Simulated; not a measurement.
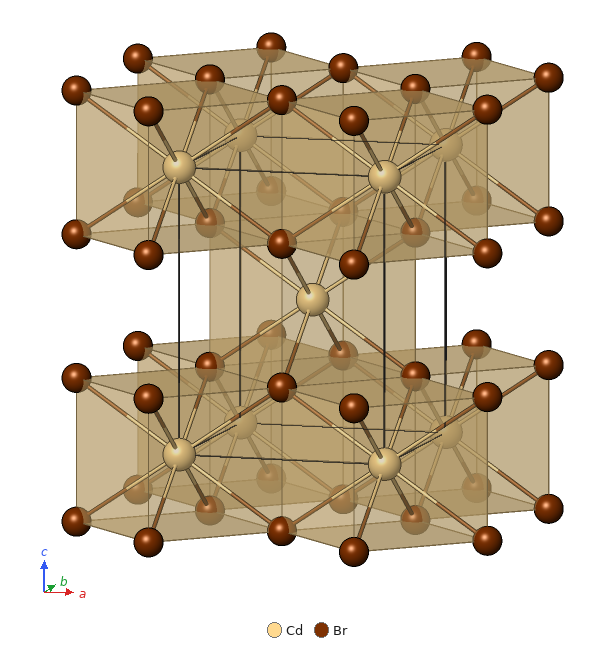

Figure: polyhedral view slightly off an axis. The edges of the conventional unit cell are marked. Some neighbours outside the box are added.

CdBr2, space group I4/mmm (No. 139), a = 4.908 Å, b = 4.908 Å, c = 6.661 Å, α = 90.00°, β = 90.00°, γ = 90.00°. It derives from a structure type filled with these elements by a generator (whether the compound takes this form wasn't checked). The cell was then strained or its atoms displaced on purpose. It went into a calculation with the program.

This one geometry was computed with an electronic-structure code (DFT, plane waves, PAW) at three levels of theory: HSE06, PBE and r2SCAN. It was relaxed with r2SCAN and then strained.

How does the band gap change with the level of theory?

Answer. PBE: a gap of 0.16 eV, indirect; r2SCAN: a gap of 0.78 eV, indirect; HSE06: a gap of 1.26 eV, indirect.

Collect the results in a table.

Answer.
| level | cutoff (eV) | k-mesh of the run's cell | gap (eV) | pressure (GPa) |
| --- | --- | --- | --- | --- |
| HSE06 | 420 | 4×4×4 | 1.26 | 2.1 |
| PBE | 420 | 6×6×6 | 0.16 | 3.4 |
| r2SCAN | 500 | 6×6×6 | 0.78 | 2.1 |

Gaps are taken on the k-mesh or band path of each run.

Wall time of the runs with 3 atoms in the input: PBE single point, 2.3 s; r2SCAN single point, 5.3 s; HSE06 single point, 44 s. They ran on 4 threads of Arm Neoverse N1. The times give a sense of scale, and aren't a controlled comparison. The hosts were shared, and the program was a development build.
